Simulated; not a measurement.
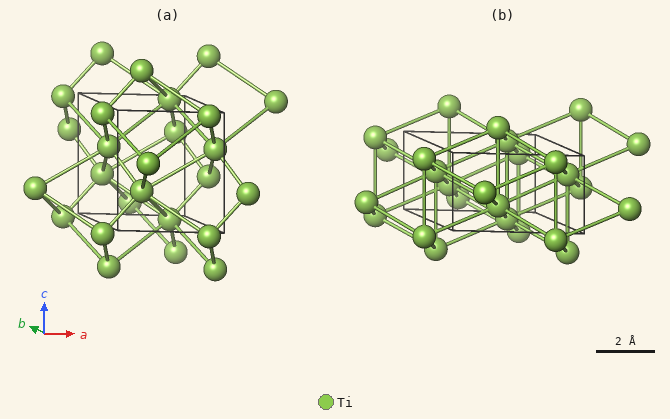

The structure of solid Ti (built on the trigonal selenium_152 type) (coarse preliminary run) before (left) and after (right) a relaxation, at one scale.

A ball-and-stick model of the cell of the calculation, seen slightly off an axis.

Case: trigonal selenium type (P3_121, No. 152).

Computed with an electronic-structure code, DFT r2SCAN, scalar-relativistic, plane waves, PAW. Set-up: plane-wave cutoff 500 eV; k-point mesh 6 × 6 × 4; occupations gaussian; smearing width 0.1 eV; no spin polarisation; cell and atoms relaxed; force threshold 0.04 eV/Å; at most 70 steps.

Describe what moved and what it gained.

Answer. The energy falls by 4.204 eV per cell of the calculation in 18 accepted moves (21 points after the start). Largest force component: 2.1 eV/Å at the start, 0.002 eV/Å at the end. The pressure goes from 3.33 to 0.06 GPa. The line search rejected the trial step at point 13 of the run, counted from 0. At 2 points the geometry stayed and the basis and grid were re-selected for the new cell (energy shift of 18.6 meV per cell of the calculation at most each time). The largest moves relative to the cell, 0.55 Å, are those of Ti atoms. Cell: a = b 3.756 → 4.644 Å (+23.6 %), c 4.262 → 2.760 Å (−35.2 %). Volume −1.0 %. Among the contacts that change: Ti–Ti 4.262 → 2.760 Å, Ti–Ti 2.042 → 2.922 Å, Ti–Ti 2.956 → 2.793 Å, Ti–Ti 3.197 → 3.328 Å. Among the angles between lasting bonds that change: Ti–Ti–Ti 103.1° → 69.4°, Ti–Ti–Ti 78.9° → 112.5°, Ti–Ti–Ti 99.0° → 68.4°. The space group stays P3_121 (No. 152). The run took roughly 3 core-minutes on a shared host.
